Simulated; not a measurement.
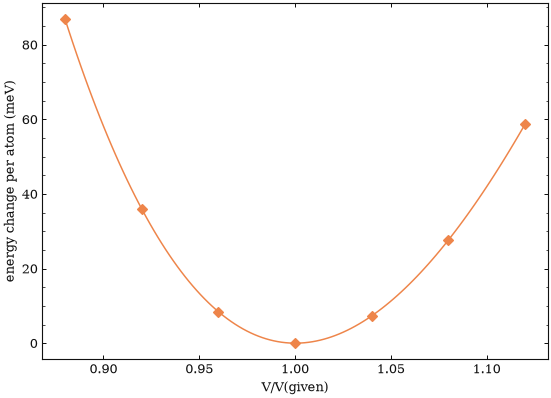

The picture above shows the energy change per atom against V/V(given) for B, space group Fm-3m (No. 225).

Starting cell:
```
CELL_PARAMETERS angstrom
0.00000 1.44071 1.44071
1.44071 0.00000 1.44071
1.44071 1.44071 0.00000
ATOMIC_POSITIONS crystal
B 0.00000 0.00000 0.00000
```

Computed with an electronic-structure code: plane-wave DFT, scalar-relativistic PAW made under PBE with cores redone for the functional, no dispersion; the given relaxed cell is scaled uniformly, energy at zero smearing counts from the unscaled cell, pressure at the given Fermi-Dirac smearing is positive in compression. Level: RPBE, no spin polarisation.

wave cutoff 420 eV; smearing width 0.1 eV; k mesh 21×21×21.

V(given) is 5.98 Å³/atom.

From this curve and the settings, what does the calculation give for the pressure at the same points?

The pressure falls from 42.92 GPa at V/V(given) 0.88 to −23.95 GPa at 1.12, and changes sign near 1.00.

```csv
V/V(given),pressure (GPa)
0.88,42.92
0.92,25.80
0.96,11.68
1.00,0.05
1.04,-9.54
1.08,-17.45
1.12,-23.95
```

Cost: 7 timed runs behind this (RPBE equation of state) took 0.53 to 0.79 s of wall time each (median 0.54 s), on 2 threads of Arm Neoverse V2. Launch command: `dft run input.yaml --threads 2 --pin off --max-ram 5120MiB --backend cpu --events-out ev --progress --plain --runs-dir out`. The hosts were shared, so the times are rough. The program was a development build.
